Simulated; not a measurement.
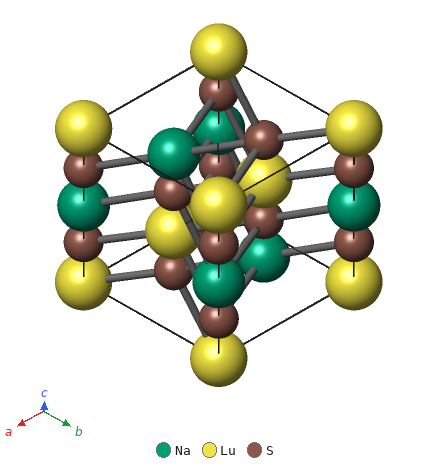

View along [111], drawn as a ball-and-stick model. One conventional unit cell is outlined, and atoms on its boundary appear in each equivalent place.

Cell parameters: a = 3.849 Å, b = 3.849 Å, c = 19.765 Å, α = 90.00°, β = 90.00°, γ = 120.00°.

Sticks mark Lu–S up to 3.36 Å, Na–S up to 3.52 Å (cut-off distances).

The composition is NaLuS2.

Give the crystal system and centring.

Rhombohedral (trigonal R) lattice; the crystal system is trigonal.

Is the bonded network molecular, chain-like, layered or three-dimensional?

With all bonds counted the structure is a three-dimensional framework. Leaving out the bonds to Na, what remains is LuS2 layers parallel to (001).

It goes back to a structure type known for this compound. Cell shown after relaxation with DFT PBEsol, scalar-relativistic, plane waves, PAW.

Cost: the PBEsol cell relaxation behind this (4 atoms in its input) needed 52 s (wall time) on 4 threads (processor not recorded). The program was a development build.
